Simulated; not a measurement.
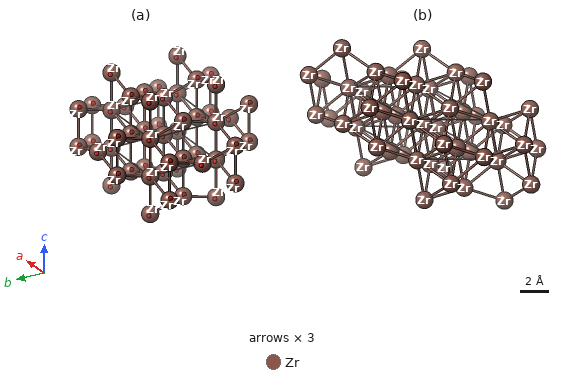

The structure of crystalline Zr (a generated structure, set up in I4_1/amd) before (left) and after (right) a relaxation, at one scale. The red arrows give the displacements (the part carried along by the change of the cell is left out), magnified 3 times.

A ball-and-stick model of the conventional cell (2 times the calculation's cell), seen from a free direction. Lengths and directions refer to the drawn axes.

Phase: beta-Sn type.

Theory: DFT, PBE, plane waves (420 eV) with PAW, scalar-relativistic. Settings: plane-wave cutoff 420 eV; k-point mesh 12 × 12 × 8; occupations fermi dirac; smearing width 0.1 eV; no spin polarisation; cell and atoms relaxed; force threshold 0.01 eV/Å; at most 60 steps.

Q: What changed between the two?

A: Over 19 accepted moves (21 points after the start) the energy falls by 484 meV per atom. The largest force component goes from 0.0014 to 0.00021 eV/Å. Pressure: −2.59 GPa at the start and 0.01 GPa at the end. The SCF was repeated twice at an unchanged geometry on a basis and grid sized afresh for the cell, which shifted the energy by 31.7 meV per atom at most. The largest moves relative to the cell, 0.23 Å, are those of Zr atoms. The volume changes by −4.3 %, with a = b 5.637 → 6.101 Å (+8.2 %), c 3.078 → 3.230 Å (+5.0 %), α 90.0° → 74.7°, β 90.0° → 74.7°, γ 90.0° → 54.6°. Near-neighbour distances that change, for instance: Zr–Zr 4.272 → 3.232 Å, Zr–Zr 3.643 → 3.192 Å, Zr–Zr 2.921 → 3.189 Å, Zr–Zr 3.078 → 3.230 Å. New near contacts form: Zr–Zr (4.27 → 3.23 Å). Among the angles between lasting bonds that change: Zr–Zr–Zr 94.0° → 146.0°, Zr–Zr–Zr 94.0° → 60.9°, Zr–Zr–Zr 105.3° → 90.0°. The space group (tolerance 0.01 Å) goes from I4_1/amd (No. 141) to P6_3/mmc (No. 194). The run took 6.9 min on 1 thread of Intel(R) Xeon(R) Platinum 8259CL CPU @ 2.50GHz (Skylake/Cascade Lake) (shared host), peak memory 0.73 GiB.
